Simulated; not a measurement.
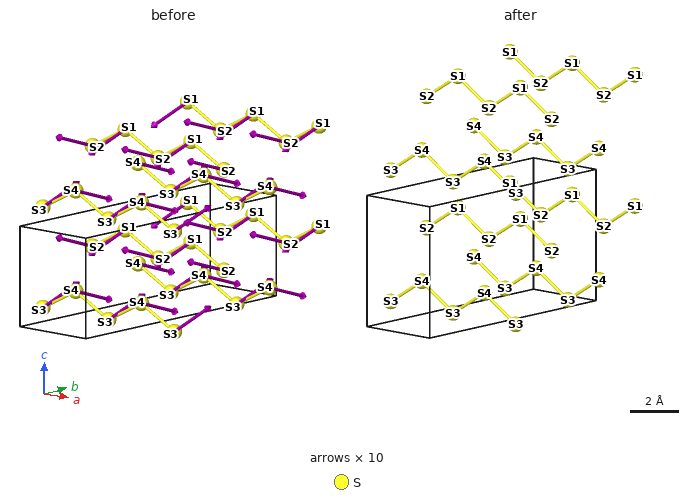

The structure of a crystal of S (built on the black phosphorus_64 type) before (left) and after (right) a relaxation, at one scale. The purple arrows give the displacements (the part carried along by the change of the cell is left out), 10 times their true length.

Style: ball-and-stick. Shown: the conventional cell (2 times the calculation's cell), repeated 2 × 1 × 2 with one cell outlined, from a free direction. Lengths and directions refer to the drawn axes.

Case: black phosphorus type (Cmce, No. 64).

Method: DFT PBEsol, scalar-relativistic, plane waves, PAW.

Input file:
```yaml
crystal:
  lattice:
    - [1.8603981412, -5.9739461685, 0.0]
    - [1.8603981412, 5.9739461685, 0.0]
    - [0.0, 0.0, 4.3124036051]
  atoms:
    - { symbol: S, position: [0.119747869, 0.880252131, 0.8619225537] }
    - { symbol: S, position: [0.619747869, 0.380252131, 0.6380774463] }
    - { symbol: S, position: [0.880252131, 0.119747869, 0.1380774463] }
    - { symbol: S, position: [0.380252131, 0.619747869, 0.3619225537] }
basis:
  ecutwfc: 420
kpoints:
  mp_grid: { grid: [14, 14, 12] }
hamiltonian:
  xc: pbesol
scf:
  occupations: { method: gaussian, width: 0.1 }
output:
  forces: true
  stress: true
  eigenvalues: true
relax:
  adjacent_minimum: "off"
  f_tol: 0.01
  max_steps: 80
  cell: { stress_tol: 0.05 }
```

### Summarise the run.

The run was cut off at its time limit before the relaxation converged, so the last structure is only a point on the way. The largest moves relative to the cell, 0.24 Å, are those of S1, S2, S3 and S4. S1 goes along [0 −2 −1]. The volume changes by +8.6 %, with a 3.721 → 3.539 Å (−4.9 %), b 11.948 → 10.444 Å (−12.6 %), c 4.312 → 5.635 Å (+30.7 %). Some distances before and after: S1–S2 2.096 → 2.089 Å. Among the angles between lasting bonds that change: S2–S1–S2 125.2° → 115.8°. The space group stays Cmce (No. 64). After 16 accepted moves (21 points after the start) the energy has fallen by 35.4 meV per atom. Largest force component: 0.17 eV/Å at the start, 0.17 eV/Å at the end. Pressure: 0.13 GPa at the start and 0.38 GPa at the end. The line search rejected the trial steps at points 3, 4, 6, 16 of the run, counted from 0. At 1 point the geometry stayed and the basis and grid were re-selected for the new cell (energy shift of 6.2 meV per atom at most each time).

Run time: the PBEsol cell relaxation behind this (4 atoms in its input) was stopped at its time limit after 13 min of wall time on one thread (processor not recorded). The program was a development build.
